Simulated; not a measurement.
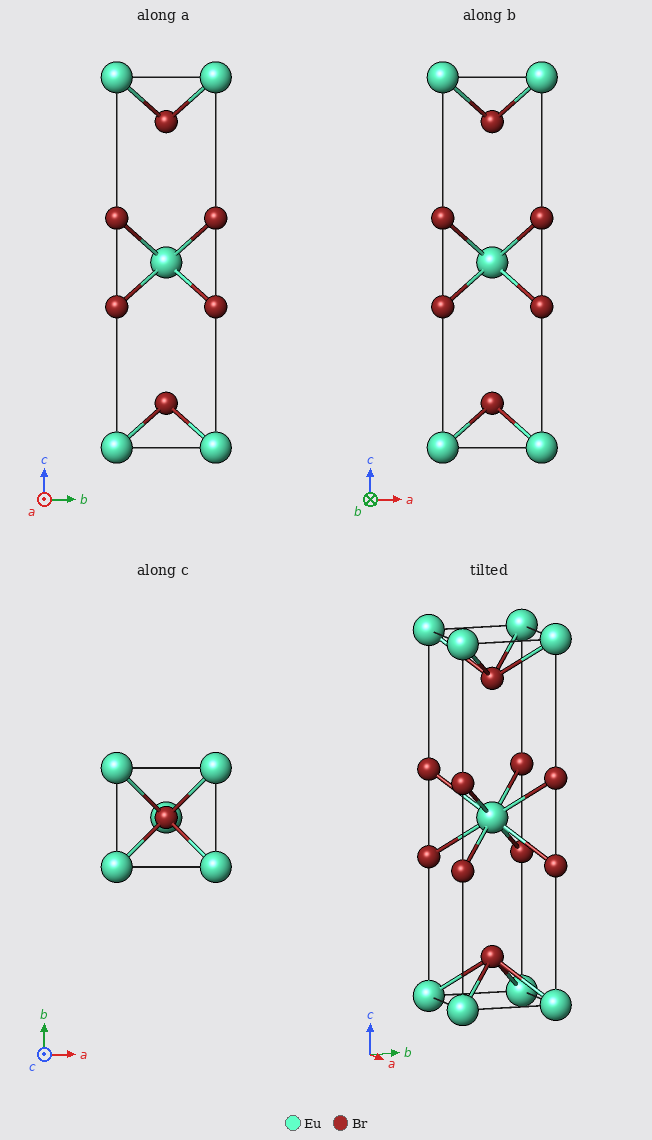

Crystal structure, ball-and-stick style, seen along the a axis, along the b axis, along the c axis and slightly off an axis. Thin lines show the conventional unit cell, with boundary atoms drawn in all their periodic places.

Lattice parameters: a = 3.853 Å, b = 3.853 Å, c = 14.414 Å, α = 90.00°, β = 90.00°, γ = 90.00°. Put a along x and b in the xy plane.

Write down what is shown as a POSCAR file, with free fractional coordinates to two decimals.

```
Eu Br
1.0
     3.853    0.000    0.000
     0.000    3.853    0.000
     0.000    0.000   14.414
Eu Br
2 4
Direct
  0.00 0.00 0.00
  0.50 0.50 0.50
  0.50 0.50 0.88
  0.00 0.00 0.62
  0.00 0.00 0.38
  0.50 0.50 0.12
```

Its origin is a structure type filled with these elements by a generator (whether the compound takes this form wasn't checked). Earlier steps of the study may have refined or changed the cell and positions. It was the input of a calculation with the program.

Time and hardware: the PBE+U single point behind this (6 atoms in its input) took 57 s on 2 threads of Arm Neoverse N1, with a peak memory of 1 GiB. The host was shared with other jobs. The program was a development build.
